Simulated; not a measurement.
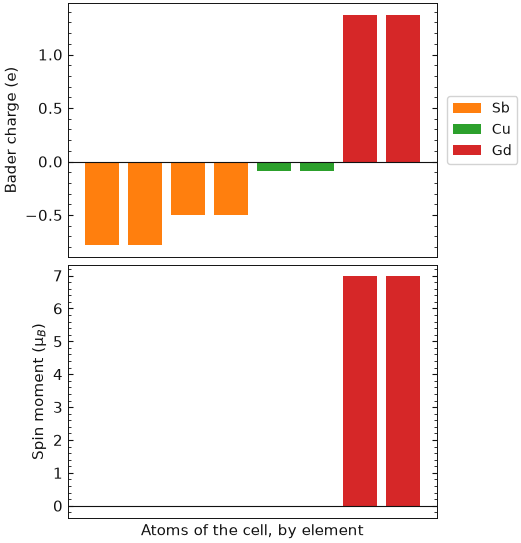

Bader charges of the atoms (positive: electrons lost), with their spin moments below.

System: GdCuSb2, space group P4/nmm, 8 atoms in the cell, a structure borrowed from another compound; a = 4.09 Å, b = 4.09 Å, c = 10.39 Å, α = 90.00°, β = 90.00°, γ = 90.00°.

Level of theory: DFT with PBE, PAW plane waves, spin-polarised, 6×6×3 k mesh, Fermi-Dirac smearing of 0.1 eV.

Q: Which way does charge flow, and how much?

A: The Bader charges are Gd +1.37 e, Cu −0.09 e and Sb from −0.78 to −0.50 e. Summed over the cell, Gd gives up most (2.7 e) and Sb takes most (2.6 e).

Q: Which atoms carry the moments, and how are they ordered?

A: The largest moments sit on Gd, up to 7.0 μB, all parallel; the cell's net moment is 13.8 μB.

The structure was built from a prototype or by substitution, so it need not be a known phase. The atoms aren't at rest in this cell (largest force 0.4 eV/Å), so the relaxed material can differ. The cell is at 8 GPa in this functional. Spin-orbit coupling is left out, which matters for Gd.

The run behind this (8 atoms in its input) took 98 s of wall time on one thread (processor not recorded). The program was a development build.
